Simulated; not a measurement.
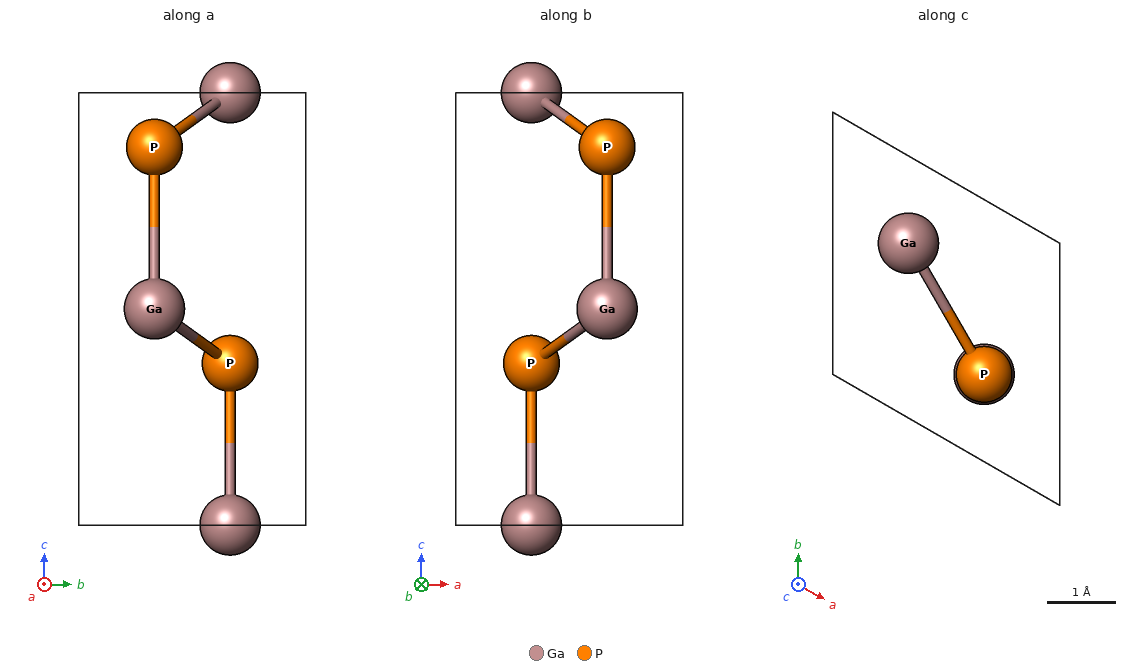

The image is a ball-and-stick drawing of a crystal, viewed along the a axis, along the b axis and along the c axis. The outline marks the conventional unit cell.

Lattice parameters: a = 3.8805 Å, b = 3.8805 Å, c = 6.4004 Å, α = 90.000°, β = 90.000°, γ = 120.000°.

**Put the structure into a CIF in P1 with every atom of the cell.**

```cif
data_structure
_symmetry_space_group_name_H-M 'P 1'
_symmetry_Int_Tables_number 1
_cell_length_a 3.8805
_cell_length_b 3.8805
_cell_length_c 6.4004
_cell_angle_alpha 90.000
_cell_angle_beta 90.000
_cell_angle_gamma 120.000
_cell_volume 83.47
loop_
_atom_site_label
_atom_site_type_symbol
_atom_site_fract_x
_atom_site_fract_y
_atom_site_fract_z
_atom_site_occupancy
Ga1 Ga 0.3333 0.6667 0.0005 1
Ga2 Ga 0.6667 0.3333 0.5005 1
P1 P 0.3333 0.6667 0.3745 1
P2 P 0.6667 0.3333 0.8745 1
```

Provenance: a structure type filled with these elements by a generator (whether the compound takes this form wasn't checked). The cell was then strained or its atoms displaced on purpose. It went into a calculation with the program.

The r2SCAN single point behind this (4 atoms in its input) needed 9.4 s of wall time on 4 threads of Intel Xeon at 2.7 GHz, with a peak memory of 0.58 GiB. The command was `dft run input.yaml --threads 4 --pin off --max-ram 4608MiB --backend cpu --events-out ev --progress --plain --runs-dir out`. The host was shared, so the time is rough. The program was a development build.
